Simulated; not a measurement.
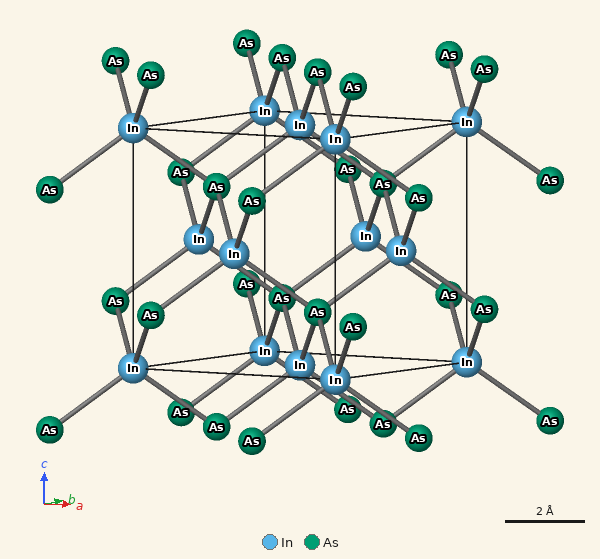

The starting point is solid InAs (built on the zincblende type) at its r2SCAN-relaxed geometry. Style: ball-and-stick. Shown: the conventional cell (4 times the calculation's cell), from a free direction. Lengths and directions refer to the drawn axes.

Method: DFT, HSE06, plane waves, PAW. Set-up: plane-wave cutoff 420 eV; k-point mesh 6 × 6 × 6; occupations fermi dirac; smearing width 0.02 eV; no spin polarisation.

Change: All lengths are scaled by −1.5 % (volume −4.4 %). The atoms were relaxed with r2SCAN under that strain, and this is a single point on that geometry.

Input
```yaml
crystal:
  lattice:
    - [0.0, 3.0087716161, 3.0087716161]
    - [3.0087716161, 0.0, 3.0087716161]
    - [3.0087716161, 3.0087716161, 0.0]
  atoms:
    - { symbol: In, position: [0.0, 0.0, 0.0] }
    - { symbol: As, position: [0.25, 0.25, 0.25] }
kpoints:
  mp_grid: { grid: [6, 6, 6] }
  band_path:
    path:
      - [0.0, 0.0, 0.0]
      - [-0.5, -0.5, 0.0]
      - [-0.375, -0.375, 0.25]
      - [-0.375, 0.0, 0.375]
      - [0.0, 0.0, 0.5]
      - [-0.5, -0.25, 0.25]
    npoints: 1
hamiltonian:
  xc: hse06
scf:
  occupations: { method: fermi_dirac, width: 0.02 }
  n_extra_bands: 4
output:
  forces: true
  stress: true
  eigenvalues: true
```

Q: Predict the response.

A: Near-neighbour distances before and after: As–In 2.645 → 2.606 Å. The space group stays F-43m (No. 216). It costs 10.7 meV per atom. Pressure: 0.0 GPa before, 2.9 GPa after. All forces vanish by symmetry.

Drawn alike, the variant:

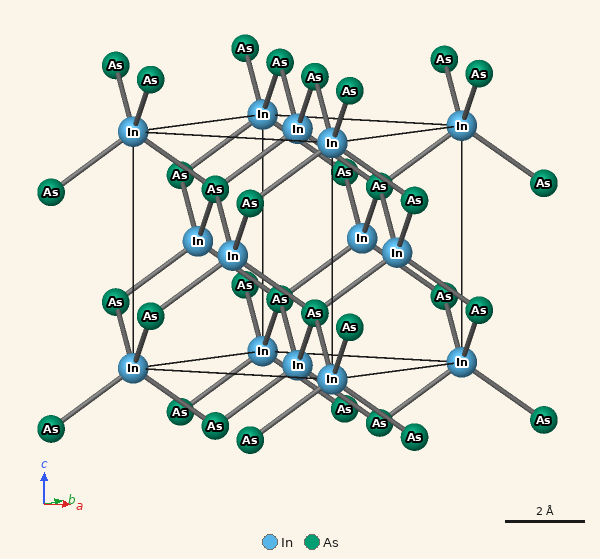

Run times: of two timed runs behind this (HSE06 single point; inputs of 2 atoms), the shorter took 4.7 min of wall time and the longer 7 min, on 2 threads (processor not recorded). The program was a development build.
